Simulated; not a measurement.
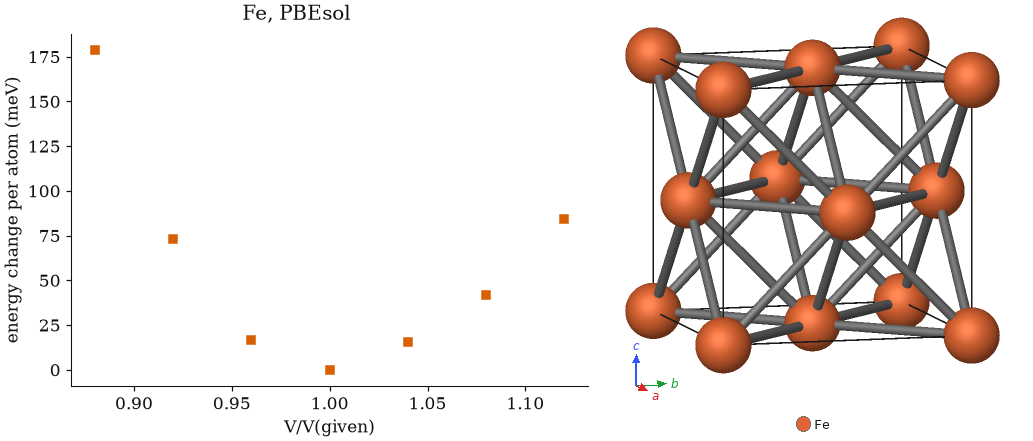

Plotted: energy change per atom against V/V(given) for Fe, space group Fm-3m (No. 225). The conventional cell is drawn beside the plot.

The given structure:
```yaml
crystal:
  lattice:
    - [0.00000, 1.70250, 1.70250]
    - [1.70250, 0.00000, 1.70250]
    - [1.70250, 1.70250, 0.00000]
  atoms:
    - { symbol: Fe, position: [0.00000, 0.00000, 0.00000] }
```

How it was computed, with an electronic-structure code: plane-wave DFT, scalar-relativistic PAW made under PBE with cores redone for the functional, no dispersion; the given relaxed cell is scaled uniformly, energy at zero smearing counts from the unscaled cell, pressure at the given Fermi-Dirac smearing is positive in compression. Level: PBEsol, spin-polarised.

wave cutoff 420 eV; smearing width 0.05 eV; k mesh 18×18×18.

V(given) is 9.87 Å³/atom.

From this curve and the settings, what does the calculation give for the pressure and largest site moment at the same points?

The pressure falls from 54.64 GPa at V/V(given) 0.88 to −19.48 GPa at 1.12, and changes sign near 1.00. The largest site moment rises from 0.00 μB at V/V(given) 0.88 to 1.17 μB at 1.12; the moment is lost at 0.88, 0.92, 0.96 and 1.00.

```tsv
V/V(given)	pressure (GPa)	largest site moment (μB)
0.88	54.64	0.00
0.92	32.28	0.00
0.96	14.39	0.00
1.00	0.07	0.00
1.04	-7.57	0.70
1.08	-14.38	0.95
1.12	-19.48	1.17
```

Limits of the calculation: search for a lower magnetic state is off.

Cost: 7 timed runs behind this (PBEsol equation of state) took 5.2 to 9.9 s of wall time each (median 7.6 s), on 2 threads of Intel Xeon Platinum 8259CL (Skylake/Cascade Lake). The hosts were shared with other jobs. The program was a development build.
